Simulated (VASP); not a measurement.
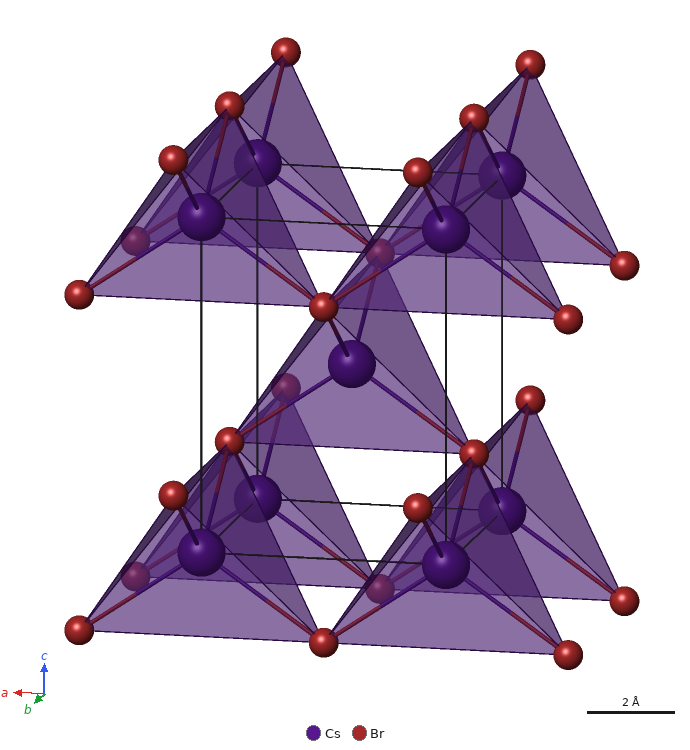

The crystal in a polyhedral representation, seen from a general direction. One conventional unit cell is framed, with atoms on its boundary repeated. Some neighbours outside the box are added.

CsBr, space group I-4m2 (No. 119), a = 5.79 Å, b = 5.79 Å, c = 7.93 Å, α = 90.00°, β = 90.00°, γ = 90.00°.

Results below were computed with DFT, HSE06, plane waves, PAW in VASP; the settings were 520 eV cutoff, k-points about 0.34 Å⁻¹ apart, Gaussian smearing of 0.01 eV.

> Does it come out as a metal, or with a gap?

An insulator at this level, with a gap of 5.06 eV, indirect; the smallest direct gap is 5.28 eV.

> Would the cell expand or shrink if it could?

The computed pressure is 0.2 GPa (compressed: it would expand).

The structure comes from a structure type filled with these elements by a generator (whether the compound takes this form wasn't checked). The cell was then strained or its atoms displaced on purpose. It went into a calculation with VASP.

Timing: the HSE06 single point behind this (2 atoms in its input) needed 5.6 min on one MPI rank of Intel Xeon 6975P-C. Launch command: `mpirun -np 1 vasp_std`. The host was shared with other jobs, which can slow a run.
